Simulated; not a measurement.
# Geometry relaxation of Co (part 1 of 2)

Co (P6/mmm, 1 atom in the cell), computed with DFT, PBE, PAW with the program's default frozen-core files, scalar-relativistic, spin-polarised.

The structure was built on a prototype by a generator; it need not be a known phase. Its volume is 0.50 times that of the source entry. It belongs to a series of runs on one base structure; here: simple_hexagonal relaxed under pressure, PAW files. Figures and captions count atoms from 1; the log counts them from 0 in places.

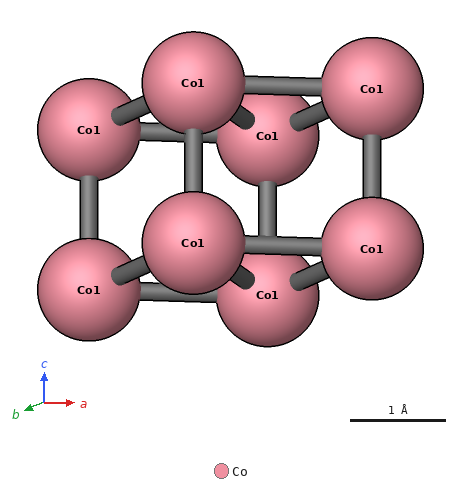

Figure 1. The starting structure (ball-and-stick view of the cell of the calculation, seen at an oblique angle; atoms are numbered from 1 in the order of the input).

Results in brief

```tsv
quantity	value
outcome	converged
space group (tolerance 0.01 Å)	P6/mmm (191)
electrons treated	17
free energy	−5118.8102 eV
Fermi energy	40.123 eV
net moment of the cell	0.00 μB
integrated absolute moment	0.00 μB
pressure	709.80 GPa
final volume	5.59 Å³
largest force (length of the vector) at the end	under 0.001 eV/Å
final cell	a = 1.901 Å, b = 1.901 Å, c = 1.784 Å, α = 90.00°, β = 90.00°, γ = 120.00°
hardware	2 threads of AMD EPYC (Zen 5), 64 GiB of memory available, shared host
wall time	14 s (CPU time 27 s)
peak memory	0.47 GiB
```

Warnings of the run: starting moments were lost or changed. The cell was relaxed to the target pressure of the input; what is minimised is then the enthalpy E + pV.

Input
```yaml
crystal:
  lattice:
    - [1.888722672, 0.0, 0.0]
    - [-0.944361336, 1.6356818147, 0.0]
    - [0.0, 0.0, 1.7753993117]
  atoms:
    - { symbol: Co, position: [0.0, 0.0, 0.0], spin: 1.7 }
magnetization:
  spin_polarized: true
kpoints:
  mp_grid: { grid: [23, 23, 21] }
scf:
  occupations: { method: fermi_dirac, width: 0.08 }
hamiltonian:
  xc: pbe
  pseudopotentials: { kind: paw }
output:
  forces: true
  stress: true
  eigenvalues: true
relax:
  f_tol: 0.005
  max_steps: 40
  cell: { p_target: 710.0, stress_tol: 0.355 }
```

Launched with:
```bash
dft run input.yaml --threads 2 --pin off --max-ram 7168MiB --backend cpu --events-out ev --progress --plain --runs-dir out
```

The program's output
```
Engine: dft, x86_64-unknown-linux-gnu
Pseudopotentials: kind: paw
Pseudopotential: Co, paw, valence charge 17, recommended cutoff 420 eV (normal), Co.paw
Functional definition: PBE
  parameter kappa = 0.804
  parameter beta = 0.06672455060314922
  exchange = pbe_x(kappa = kappa, mu = beta*pi^2/3)
  correlation = pbe_c(beta = beta)
Crystal: 1 atoms, lattice volume = 5.485 Å³
Basis set: ecut = 420 eV, 107 PW (Γ), exchange–correlation on 30×30×24 points (8 copies of the dense FFT grid, shifted against one another)
Bands: 14, of which v1, the nominal top of the filled ones, is band 9 counted from 1 (8 counted from 0)
Symmetry: 24 space group operations
Space group: P6/mmm (ITA 191), of the structure as read, at distance tolerance 1.8e-5 Å
Magnetic group: BNS 191.233 (UNI 1463), of the structure as read, at distance tolerance 1.8e-5 Å
k-points: 616 of 11109
Non-local potential: Co, projectors of the file, l = 0: 3, l = 1: 2, l = 2: 3, l = 3: 1
PAW form: soft (Blöchl's): semilocal exchange-correlation on the pseudo side does not see the compensation charge
PAW one-centre angular grid: Co, 590 points (default); XC on 64 Gauss nodes
Initial density: superposition of atomic densities (chi_scale 0.1, normalization cell)
Starting moments: Σ|m| = 1.7 μB on 1 of 1 site
Initial wavefunctions: pseudopotential atomic-orbital guess
Functional: x = pbe(κ = 0.804, μ = 0.2195149727645171), c = pbe(β = 0.06672455060314922)
iter 1 solved again at ethr=1.44e-3 eV; its pass at ethr=3.10e-3 eV (dr2=2.44e-1 eV) is discarded
SCF iter   1: F=—  HF=-5106.350371 eV  |F-HF|=—  |Δ(HF+E_count)|=         —  Δρ=1.25e-1 (↑1.25e-1 ↓9.18e-2)  dr2=2.45e-1  dr2_m=4.82e-1  M=1.085 μB ∫|m|=1.086 μB  β_m=0.30  ethr=1.44e-3  ⟨swp⟩=1.0  Hψ=110180  notcnv=0
Mixer restart at iter 1: flushing history
preconditioner: auto → none  [metal: Δε(μ)=0.002 eV  Ē_g=25.269 eV  σ=0.080 eV  W_gap=0.01  n_scr=0 (ndim 8)  ℏωp=47.6 eV  f_vac=0.000  D(μ)=1.05/eV (n_scr^D=20)]
SCF iter   2: F=—  HF=-5104.064127 eV  |F-HF|=—  |Δ(HF+E_count)|=         —  Δρ=2.91e-1 (↑2.91e-1 ↓2.87e-1)  dr2=8.07e-2  dr2_m=4.13e0  M=0.133 μB ∫|m|=0.133 μB  β_m=1.00  ethr=1.44e-3  ⟨swp⟩=3.3  Hψ=31602  notcnv=0
Mixer restart at iter 2: flushing history
SCF iter   3: F=—  HF=-5117.165954 eV  |F-HF|=—  |Δ(HF+E_count)|=    1.31e1  Δρ=1.14e-1 (↑8.84e-2 ↓1.14e-1)  dr2=1.09e0  dr2_m=1.34e-2  M=0.044 μB ∫|m|=0.044 μB  β_m=0.30  ethr=2.94e-4  ⟨swp⟩=3.0  Hψ=45400  notcnv=0  defer=440
SCF iter   4: F=—  HF=-5117.530926 eV  |F-HF|=—  |Δ(HF+E_count)|=   3.65e-1  Δρ=3.74e-2 (↑2.18e-2 ↓3.74e-2)  dr2=7.97e-2  dr2_m=1.08e-2  M=0.030 μB ∫|m|=0.030 μB  β_m=0.37  ethr=2.94e-4  ⟨swp⟩=3.3  Hψ=41544  notcnv=0  defer=692
SCF iter   5: F=—  HF=-5118.037474 eV  |F-HF|=—  |Δ(HF+E_count)|=   5.07e-1  Δρ=2.53e-2 (↑1.36e-2 ↓2.53e-2)  dr2=3.52e-2  dr2_m=4.84e-3  M=0.020 μB ∫|m|=0.020 μB  β_m=0.52  ethr=2.94e-4  ⟨swp⟩=2.0  Hψ=28141  notcnv=0  defer=699
SCF iter   6: F=—  HF=-5118.341985 eV  |F-HF|=—  |Δ(HF+E_count)|=   3.05e-1  Δρ=3.11e-3 (↑2.66e-3 ↓3.11e-3)  dr2=1.08e-4  dr2_m=3.35e-4  M=0.005 μB ∫|m|=0.005 μB  β_m=0.76  ethr=2.07e-4  ⟨swp⟩=2.1  Hψ=30998  notcnv=0  defer=843
SCF iter   7: F=—  HF=-5118.348313 eV  |F-HF|=—  |Δ(HF+E_count)|=   6.33e-3  Δρ=8.33e-4 (↑8.33e-4 ↓3.25e-4)  dr2=7.21e-6  dr2_m=1.54e-5  M=0.001 μB ∫|m|=0.001 μB  β_m=0.88  ethr=6.38e-7  ⟨swp⟩=2.0  Hψ=28109  notcnv=0  defer=843
SCF iter   8: F=—  HF=-5118.348298 eV  |F-HF|=—  |Δ(HF+E_count)|=   1.53e-5  Δρ=1.73e-4 (↑1.73e-4 ↓9.90e-5)  dr2=2.10e-6  dr2_m=7.49e-8  M=0.000 μB ∫|m|=0.000 μB  β_m=0.94  ethr=4.24e-8  ⟨swp⟩=1.8  Hψ=21684  notcnv=0  defer=843
SCF iter   9: F=—  HF=-5118.348309 eV  |F-HF|=—  |Δ(HF+E_count)|=   1.11e-5  Δρ=2.63e-5 (↑2.63e-5 ↓1.79e-5)  dr2=5.00e-8  dr2_m=1.01e-9  M=0.000 μB ∫|m|=0.000 μB  β_m=0.93  ethr=1.24e-8  ⟨swp⟩=2.4  Hψ=25775  notcnv=0  defer=843
SCF iter  10: F=—  HF=-5118.348309 eV  |F-HF|=—  |Δ(HF+E_count)|=   9.40e-8  Δρ=2.76e-6 (↑2.76e-6 ↓1.90e-6)  dr2=4.75e-10  dr2_m=3.38e-11  M=0.000 μB ∫|m|=0.000 μB  β_m=0.89  ethr=2.94e-10  ⟨swp⟩=2.2  Hψ=26993  notcnv=0  defer=843
SCF iter  11: F=-5118.348309 eV  HF=-5118.348309 eV  |F-HF|=1.82e-12  |Δ(HF+E_count)|=   2.73e-9  Δρ=3.21e-7 (↑2.56e-7 ↓3.21e-7)  dr2=2.98e-12  dr2_m=6.29e-13  M=0.000 μB ∫|m|=0.000 μB  ethr=2.79e-12  ⟨swp⟩=4.3  Hψ=67600  notcnv=0
WARN: the starting moments were not kept: the SCF closed with an absolute magnetisation of 2.3e-7 μB, where they sum to 1.7 μB in size (1 site). That is at most 0.1 of that sum. Measured as dr2_m measures the in/out step, that magnetisation stands 3.4e-14 eV from none, at or under the dr2_threshold of 1.0e-7 eV: it is no larger than a step whose dr2_m would equal this threshold. The system may hold no moment; this SCF shows only that its start led to no more than that. To try another start: raise the starting moments (crystal.atoms[].spin, magnetization.per_species, magnetization.initial_magnetization, or on a non-collinear deck that types none of these the spinor_matrix: blocks that start its atoms; where the total moment is fixed, keep their sum and leave initial_magnetization as it is; typed ones take the place of any that the run laid by itself, positive ones on a crystal's lanthanoids without a Hubbard term where scf.initial_density.shell_occupations: [] is typed) or, if the notice of its spin-set hold's release reads "site moments contracting" or "site moments show no strong build", lengthen the hold (scf.mixing.spin_hold: { on: { confirm: 4 } }). Each may lead to a state that holds a moment. A second SCF, from the converged charge density, with the starting moments and any scf.initial_density.shell_occupations laid on it anew, would have followed, and was not run: the deck does not ask for one (magnetization.retry_lost_moments is false, the default). To let it run, set magnetization.retry_lost_moments: true and run the deck again, where that key's refused combinations let it; where memory then withholds it, that run's warning says so.
SCF 1 converged in 11 iterations: F = -5118.348309 eV  dr2 = 2.98e-12
  greatest PAW one-centre occupation: 1.006 electrons in one spin orbital (limit 2), on the Co atom at site 0 (counted from 0), in its partial waves of l = 1
relax step   1: F+E_penalty+E_count = -5118.34830877 eV  Δ(F+E_penalty+E_count) = +0.000e0 eV  max|allowed force component| = 0.000e0 eV/Å  Δτ_max = 0.0000 Å  P = +757.534 GPa  Ω = 5.485 Å³  (11 SCF iters, dr2 threshold 1.00e-7 eV, accepted)
Crystal: 1 atoms, lattice volume = 5.610 Å³
Initial density: handed on by an earlier stage of this run
Starting moments: Σ|m| = 1.7 μB on 1 of 1 site; this step starts from the density that it was given
Initial wavefunctions: those handed on with the density
iter 1 solved again at ethr=1.48e-5 eV; its pass at ethr=3.10e-3 eV (dr2=2.51e-3 eV) is discarded
SCF iter   1: F=—  HF=-5118.898889 eV  |F-HF|=—  |Δ(HF+E_count)|=         —  Δρ=7.62e-3 (↑6.26e-3 ↓7.62e-3)  dr2=2.47e-3  dr2_m=7.48e-4  M=-0.008 μB ∫|m|=0.008 μB  β_m=0.30  ethr=1.48e-5  ⟨swp⟩=1.3  Hψ=110918  notcnv=0
preconditioner: auto → none  [metal: Δε(μ)=0.002 eV  Ē_g=26.445 eV  σ=0.080 eV  W_gap=0.01  n_scr=0 (ndim 8)  ℏωp=47.0 eV  f_vac=0.000  D(μ)=0.99/eV (n_scr^D=20)]
SCF iter   2: F=—  HF=-5118.905352 eV  |F-HF|=—  |Δ(HF+E_count)|=   6.46e-3  Δρ=3.81e-3 (↑3.29e-3 ↓3.81e-3)  dr2=2.42e-4  dr2_m=4.27e-4  M=-0.006 μB ∫|m|=0.006 μB  β_m=0.42  ethr=1.45e-5  ⟨swp⟩=2.2  Hψ=23808  notcnv=0
SCF iter   3: F=—  HF=-5118.911940 eV  |F-HF|=—  |Δ(HF+E_count)|=   6.59e-3  Δρ=3.03e-3 (↑1.66e-3 ↓3.03e-3)  dr2=3.11e-4  dr2_m=1.29e-4  M=-0.004 μB ∫|m|=0.004 μB  β_m=0.54  ethr=1.42e-6  ⟨swp⟩=2.0  Hψ=27327  notcnv=0
SCF iter   4: F=—  HF=-5118.914552 eV  |F-HF|=—  |Δ(HF+E_count)|=   2.61e-3  Δρ=5.81e-4 (↑5.81e-4 ↓5.53e-4)  dr2=1.65e-5  dr2_m=8.69e-6  M=-0.000 μB ∫|m|=0.000 μB  β_m=0.71  ethr=1.42e-6  ⟨swp⟩=2.0  Hψ=27843  notcnv=0
SCF iter   5: F=—  HF=-5118.914540 eV  |F-HF|=—  |Δ(HF+E_count)|=   1.17e-5  Δρ=1.20e-4 (↑1.20e-4 ↓1.01e-4)  dr2=3.72e-8  dr2_m=5.86e-7  M=-0.000 μB ∫|m|=0.000 μB  β_m=0.85  ethr=9.70e-8  ⟨swp⟩=2.0  Hψ=22634  notcnv=0
SCF iter   6: F=—  HF=-5118.914541 eV  |F-HF|=—  |Δ(HF+E_count)|=   1.29e-6  Δρ=2.56e-5 (↑1.66e-5 ↓2.56e-5)  dr2=3.58e-9  dr2_m=2.08e-8  M=-0.000 μB ∫|m|=0.000 μB  β_m=0.85  ethr=2.19e-10  ⟨swp⟩=2.2  Hψ=27696  notcnv=0
iter 7 did not close the SCF: its close was put off for a magnetic moment that had not settled (scf_convergence_deferred on its scf_iter line)
SCF iter   7: F=-5118.914541 eV  HF=-5118.914541 eV  |F-HF|=9.33e-10  |Δ(HF+E_count)|=   3.26e-9  Δρ=4.97e-6 (↑4.97e-6 ↓2.87e-6)  dr2=1.84e-9  dr2_m=7.63e-11  M=-0.000 μB ∫|m|=0.000 μB  β_m=0.91  ethr=2.11e-11  ⟨swp⟩=1.6  Hψ=56576  notcnv=0
SCF iter   8: F=-5118.914541 eV  HF=-5118.914541 eV  |F-HF|=1.56e-10  |Δ(HF+E_count)|=  2.02e-10  Δρ=1.54e-6 (↑1.54e-6 ↓1.44e-6)  dr2=2.43e-10  dr2_m=3.32e-13  M=0.000 μB ∫|m|=0.000 μB  ethr=1.08e-11  ⟨swp⟩=1.7  Hψ=43143  notcnv=0
the starting moments were not kept: the SCF closed with an absolute magnetisation of 2.7e-7 μB, where they sum to 1.7 μB in size (1 site). That is at most 0.1 of that sum. Measured as dr2_m measures the in/out step, that magnetisation stands 7.3e-14 eV from none, at or under the dr2_threshold of 1.0e-7 eV: it is no larger than a step whose dr2_m would equal this threshold.
SCF 2 converged in 8 iterations: F = -5118.914541 eV  dr2 = 2.43e-10
relax step   2: F+E_penalty+E_count = -5118.91454125 eV  Δ(F+E_penalty+E_count) = -5.662e-1 eV  max|allowed force component| = 0.000e0 eV/Å  Δτ_max = 0.0000 Å  P = +698.965 GPa  Ω = 5.610 Å³  energy of the carried Pulay correction = -9.205e-4 eV  (8 SCF iters, dr2 threshold 1.00e-7 eV, accepted)
Crystal: 1 atoms, lattice volume = 5.586 Å³
iter 1 solved again at ethr=1.96e-7 eV; its pass at ethr=3.10e-3 eV (dr2=3.34e-5 eV) is discarded
```
